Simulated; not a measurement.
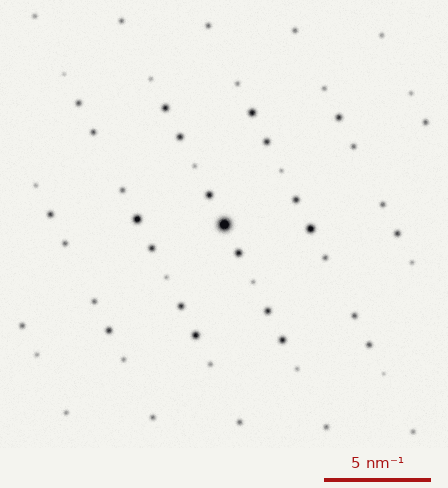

Kinematic zone-axis pattern, calculated for 300 keV electrons with B = 1 Å².

It belongs to WSe2, space group R-3m (No. 166), a = 3.24 Å, c = 19.49 Å (hexagonal axes). Structure: the geometry relaxed with the program, DFT PBEsol, scalar-relativistic, plane waves, PAW; the starting structure was generated, so it need not be a known form of this composition.

Question: Determine the zone axis from the geometry of the pattern.

Answer: The spots form an oblique net whose two shortest vectors correspond to d = 6.50 Å and 2.77 Å, 81.8° apart. They index as 0 0 3 and 0 -1 1, so the zone axis is [100] (or an equivalent direction of <100>).

Question: Which reflections of this zone are missing, and why?

Answer: The lattice centring (R) removes all reflections that break −h + k + l = 3n; reflections such as 0 1 -10, 0 2 -2, 0 1 14 are allowed by the space group alone, but for these atoms absent or too weak to see.

Cost: the PBEsol cell relaxation behind this (3 atoms in its input) took 84 s of wall time on 4 threads (processor not recorded). The program was a development build.
